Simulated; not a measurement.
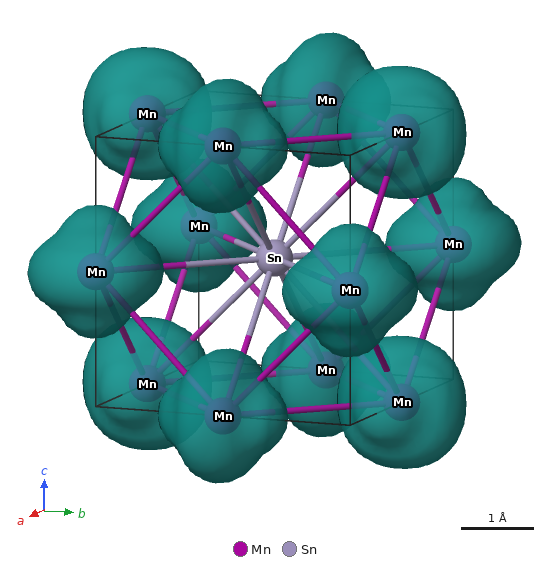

*Mn3Sn. Isosurface of the magnetisation density (up minus down) at +0.15 e/Å³ (teal), seen slightly off an axis. Sticks mark near contacts.*

Space group Pm-3m; a structure generated by program, which may or may not match a known phase; the SCF solution may not be the lowest one; the program warned that another magnetic order may lie lower; spin-polarised.

All numbers below come from DFT PBE, scalar-relativistic, plane waves, PAW.

Core electrons are frozen (PAW), and the valence fields are smoothed inside the atomic spheres.

Question: Where is the spin, and how is it ordered?

Answer: The largest spin moments sit on Mn: +2.4 μB (×3) in one cell of 4 atoms, with smaller moments on other sites: Sn (up to −0.09 μB): parallel main moments (a ferromagnetic arrangement) in this solution. The cell of the calculation (4 atoms) carries 7.1 μB of net spin moment.

Cost: a run of the PBE cell relaxation behind this (4 atoms in its input) took 2.6 min on one thread of Intel Xeon Platinum 8259CL (Skylake/Cascade Lake), with a peak memory of 0.65 GiB. The host was shared with other jobs. The program was a development build.
